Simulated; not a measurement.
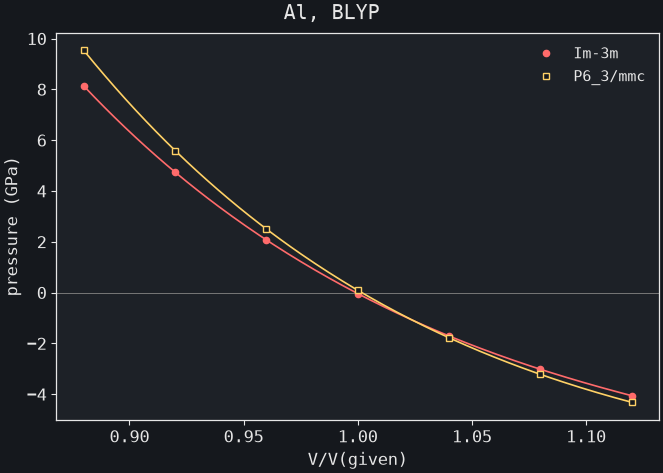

The figure shows the pressure against V/V(given), with one curve for each structure, for Al.

How it was computed, with an electronic-structure code: plane-wave DFT, scalar-relativistic PAW made under PBE with cores redone for the functional, no dispersion; the given relaxed cell is scaled uniformly, energy at zero smearing counts from the unscaled cell, pressure at the given Fermi-Dirac smearing is positive in compression. Level: BLYP, no spin polarisation.

```
       setting   value
   wave cutoff  420 eV
smearing width  0.1 eV
```

Settings that differ: Im-3m: k mesh 15×15×15; P6_3/mmc: k mesh 14×14×7; V(given) differs: Im-3m 18.19 Å³/atom, P6_3/mmc 17.64 Å³/atom.

Give the values behind the plot as a table.

Im-3m:
```
V/V(given)  pressure (GPa)
      0.88            8.13
      0.92            4.74
      0.96            2.07
      1.00           -0.04
      1.04           -1.71
      1.08           -3.02
      1.12           -4.06
```

P6_3/mmc:
```
V/V(given)  pressure (GPa)
      0.88            9.53
      0.92            5.59
      0.96            2.50
      1.00            0.09
      1.04           -1.78
      1.08           -3.22
      1.12           -4.32
```

Run times: 14 timed runs behind this (BLYP equation of state) needed 0.7 to 1.4 s of wall time each (median 0.9 s), on 2 threads of Arm Neoverse V1 or Intel Xeon Platinum 8259CL (Skylake/Cascade Lake). The hosts were shared with other jobs. The program was a development build.
